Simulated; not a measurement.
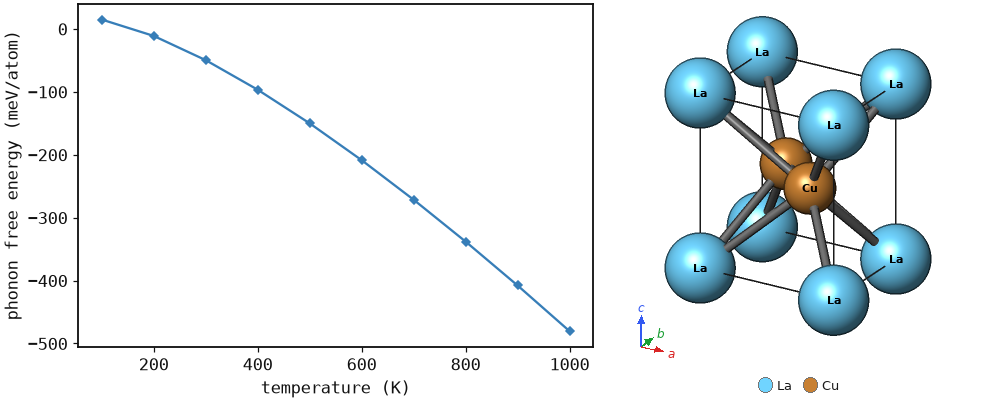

The figure shows the phonon free energy against temperature for LaCu₂, space group P6/mmm (No. 191) (cell built by us, not taken from a database). The conventional cell is drawn beside the plot.

The given structure:
```
CELL_PARAMETERS angstrom
4.25058 0.00000 0.00000
-2.12529 3.68111 0.00000
0.00000 0.00000 3.80868
ATOMIC_POSITIONS crystal
La 0.00000 0.00000 0.00000
Cu 0.33333 0.66667 0.50000
Cu 0.66667 0.33333 0.50000
```

Calculation: plane-wave density functional theory, PAW datasets, Gaussian smearing 0.15 eV: harmonic lattice thermodynamics at fixed volume from displacements in the supercell given; kB is Boltzmann's constant. Level: PBEsol, no spin polarisation.

- PAW set: soft_2
- wave cutoff: 420 eV
- k mesh of unit cell: 10×10×10
- supercell: (2, 2, 2)

From this curve and the settings, what does the calculation give for the phonon entropy and phonon heat capacity at the same points?

The phonon entropy rises from 2.041 kB/atom at temperature 100 K to 8.584 kB/atom at 1000 K. The phonon heat capacity rises from 2.341 kB/atom at temperature 100 K to 2.992 kB/atom at 1000 K.

```tsv
temperature (K)	phonon entropy (kB/atom)	phonon heat capacity (kB/atom)
100	2.041	2.341
200	3.852	2.805
300	5.013	2.910
400	5.857	2.949
500	6.517	2.967
600	7.059	2.977
700	7.518	2.983
800	7.917	2.987
900	8.268	2.990
1000	8.584	2.992
```

Keep in mind: a metal or a gap under 0.1 eV, low and unstable modes depend on mesh and smearing.

Cost: the PBEsol phonon run behind this took 6.9 min of wall time on 4 threads of Intel Xeon Platinum 8259CL (Skylake/Cascade Lake), with a peak memory of 5.1 GiB. Launch command: `dft run input.yaml --threads 4 --pin off --max-ram 8192MiB --backend cpu --events-out ev --progress --plain --runs-dir out`. The host was shared, so the time is rough. The program was a development build.
